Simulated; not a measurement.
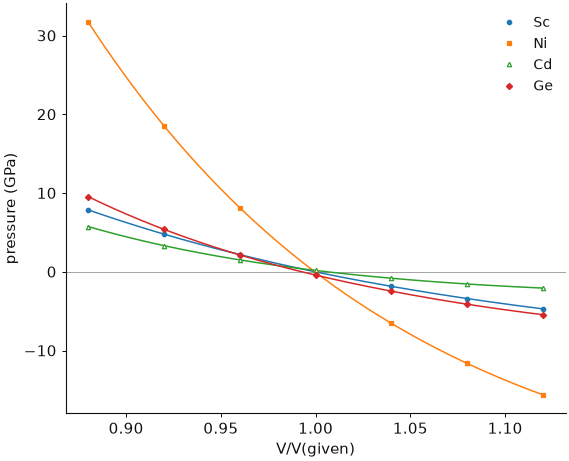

Figure. Pressure against V/V(given), with one curve for each element, for Cd, Ge, Ni and Sc (all in space group Im-3m (No. 229)).

Settings that differ: Sc: k mesh 13×13×13; Ni: k mesh 18×18×18; Cd: k mesh 14×14×14; Ge: k mesh 15×15×15; V(given) differs: Sc 25.67 Å³/atom, Ni 11.15 Å³/atom, Cd 24.49 Å³/atom, Ge 19.69 Å³/atom.

The fitted equilibrium volumes, smallest first, are Ni 11.10, Ge 19.51, Cd 24.64, Sc 25.58 Å³/atom. The fitted bulk moduli, smallest first, are Cd 27, Sc 51, Ge 59, Ni 185 GPa. For Sc, the pressure falls from 7.86 GPa at V/V(given) 0.88 to −4.71 GPa at 1.12, and changes sign near 1.00. For Ni, the pressure falls from 31.71 GPa at V/V(given) 0.88 to −15.63 GPa at 1.12, and changes sign near 1.00. For Cd, the pressure falls from 5.74 GPa at V/V(given) 0.88 to −2.07 GPa at 1.12, and changes sign near 1.01.

How it was computed, with an electronic-structure code: plane-wave DFT, scalar-relativistic PAW made under PBE with cores redone for the functional, no dispersion; the given relaxed cell is scaled uniformly, energy at zero smearing counts from the unscaled cell, pressure at the given Fermi-Dirac smearing is positive in compression. Level: revPBE, no spin polarisation.

```csv
setting,value
wave cutoff,420 eV
smearing width,0.1 eV
```

Limits of the calculation: held non-magnetic: a magnetic state may lie lower (Ni).

Timing: 28 timed runs behind this (revPBE equation of state) took 0.61 to 1.7 s of wall time each (median 0.94 s), on 2 threads of Arm Neoverse V2 (where recorded). Some hosts were shared with other jobs. The program was a development build.
